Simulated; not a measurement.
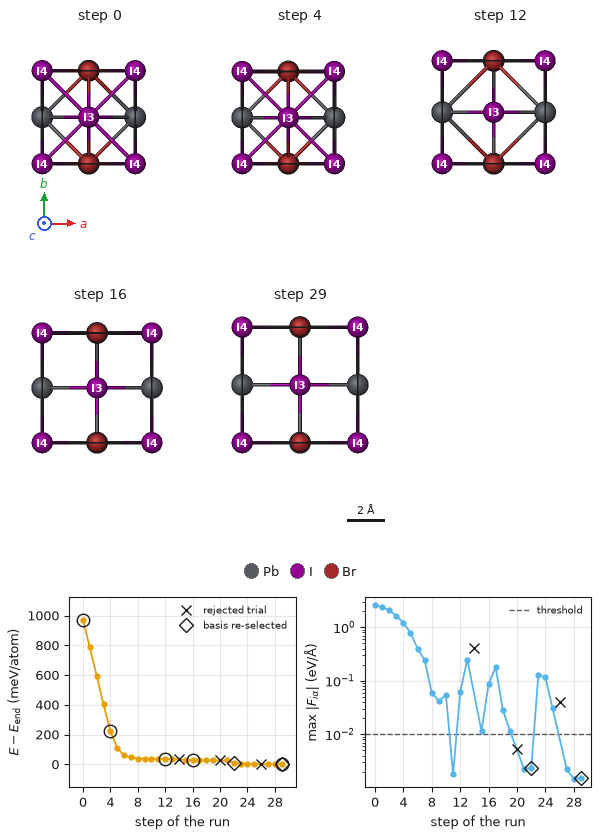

Frames of a relaxation of crystalline PbIBr (built on the LiBeP-129 type type), marked on the history of the run. Style: ball-and-stick. Shown: the cell of the calculation, along the c axis.

All numbers below come from an electronic-structure code, DFT, PBEsol, plane waves, PAW. (plane-wave cutoff 420 eV; k-point mesh 4 × 4 × 4; occupations fermi dirac; smearing width 0.03 eV; no spin polarisation; cell and atoms relaxed; force threshold 0.01 eV/Å; at most 120 steps)

Describe the path.

The largest moves relative to the cell, 1.32 Å, are those of Pb atoms. Largest moves by element: Pb 1.32 Å, Br 1.12 Å. I stays in place. The drawn cell changes as follows: a = b 5.098 → 6.337 Å (+24.3 %), c 8.471 → 5.927 Å (−30.0 %); the volume changes by +8.1 %. Among the contacts that change: Br–Pb 4.828 → 3.177 Å, Br–Pb 3.782 → 4.769 Å, Br–Pb 3.642 → 2.750 Å, I–I 3.605 → 4.481 Å. New near contacts form: Br–Pb (4.83 → 3.18 Å). The space group stays P4/nmm (No. 129). The energy falls by 971 meV per atom in 24 accepted moves (29 points after the start). Largest force component: 2.6 eV/Å at the start, 0.0015 eV/Å at the end. Pressure: −1.60 GPa at the start and −0.01 GPa at the end. The line search rejected the trial steps at points 14, 20, 26 of the run, counted from 0. The SCF was repeated twice at an unchanged geometry on a basis and grid sized afresh for the cell, which shifted the energy by 14.3 meV per atom at most. Cost: 2.8 min on 2 threads of Arm Neoverse V1, with other jobs on the host, peak memory 0.6 GiB. Energy changes below include the shifts from bases selected anew. From step 0 to 4: Br atoms move most (0.73 Å), volume −8.9 %, energy −747 meV per atom. From step 4 to 12: Pb and Br atoms move most (0.49 Å), volume +12.9 %, energy −188 meV per atom. From step 12 to 16: Pb atoms move most (0.26 Å), volume +1.6 %, energy −8.2 meV per atom. From step 16 to 29: Pb atoms move most (0.36 Å), volume +3.4 %, energy −27.9 meV per atom.

```csv
step,"E − E(0), meV/atom","largest force component, eV/Å","pressure, GPa","volume, Å³/atom",note
0,0.00,2.5659,-1.60,36.693,
1,-185.50,2.4151,-2.22,36.157,
2,-375.13,2.0795,-2.33,35.367,
3,-568.07,1.6396,-1.84,34.384,
4,-746.95,1.2247,-0.64,33.429,
5,-859.87,0.7845,0.28,33.088,
6,-911.66,0.4012,1.01,33.350,
7,-924.38,0.2440,0.50,34.297,
8,-932.28,0.0597,0.24,35.437,
9,-933.30,0.0421,-0.02,36.075,
10,-933.86,0.0534,-0.03,36.534,
11,-934.41,0.0018,-0.14,37.071,
12,-935.23,0.0619,-0.06,37.749,
13,-937.61,0.2498,-0.04,38.782,
14,-935.74,0.4111,-0.11,38.296,rejected
15,-940.94,0.0115,-0.14,38.553,
16,-943.44,0.0886,-0.10,38.362,
17,-943.70,0.1790,0.19,37.655,
18,-944.96,0.0285,-0.08,38.110,
19,-945.27,0.0116,0.03,37.915,
20,-945.27,0.0054,-0.06,37.957,rejected
21,-945.30,0.0022,0.00,37.921,
22,-959.58,0.0023,0.70,37.921,"same geometry, new basis"
23,-965.77,0.1286,0.68,38.240,
24,-969.19,0.1155,-0.34,39.698,
25,-970.72,0.0309,0.11,39.529,
26,-970.48,0.0401,0.01,39.794,rejected
27,-971.16,0.0022,-0.03,39.704,
28,-971.17,0.0015,0.00,39.668,
29,-971.32,0.0015,-0.01,39.668,"same geometry, new basis"
```
